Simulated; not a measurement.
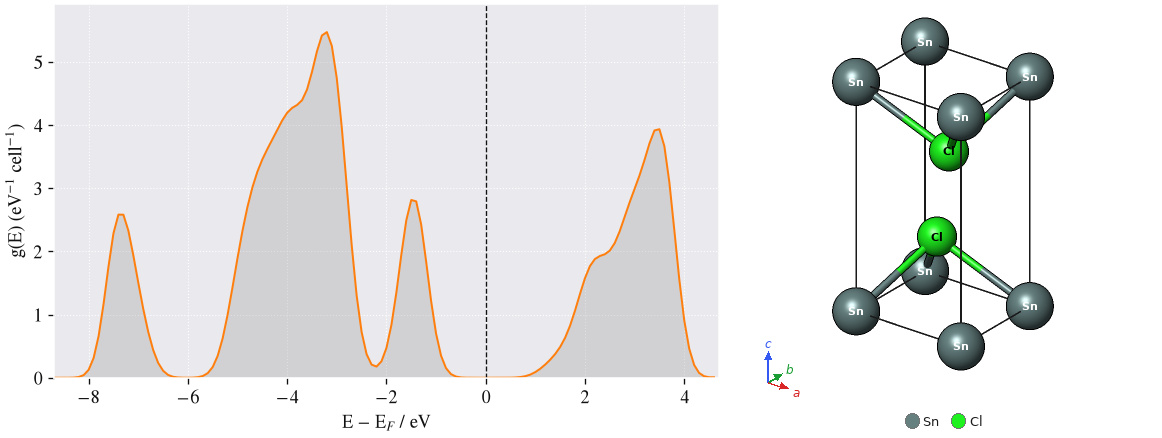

Density of states, beside the structure. Energies are counted from the Fermi level. The DOS curve is built from the levels of the k mesh with Gaussians 0.55 eV wide, which also blur the band edges; ripples of that width can come from the mesh.

Structure: CdI2-type SnCl₂, space group P-3m1 (No. 164), 3 atoms in the cell, relaxed with r2SCAN+rVV10; a = 4.230 Å, c = 5.734 Å (hexagonal axes).

Method: PBE, built-in PAW set, no spin polarisation, no spin-orbit coupling, 12×12×4 k mesh, 420 eV cutoff, Fermi-Dirac smearing of 0.02 eV.

Is there a gap at the Fermi level, and how wide?

There is a gap; over the k points computed it is 2.04 eV (indirect; the smallest direct gap on the k mesh is 2.51 eV).

Where is the tallest peak of the filled states in the window?

Within the window shown, the tallest peak of the filled states lies 2.2 eV under the valence-band top, at about 5.5 states per eV and cell.

Spin-orbit coupling is left out, which matters for Sn. LDA, GGA and most meta-GGA functionals understate gaps. The cell was built by a generator and needn't be a form met in nature.

Timing: the PBE band structure behind this (3 atoms in its input) took 4.8 s (wall time) on 2 threads of Arm Neoverse V1. The command was `dft run input.yaml --threads 2 --pin off --max-ram 2211MiB --backend cpu --events-out ev --progress --plain --runs-dir out`. The host was shared, and the program was a development build.
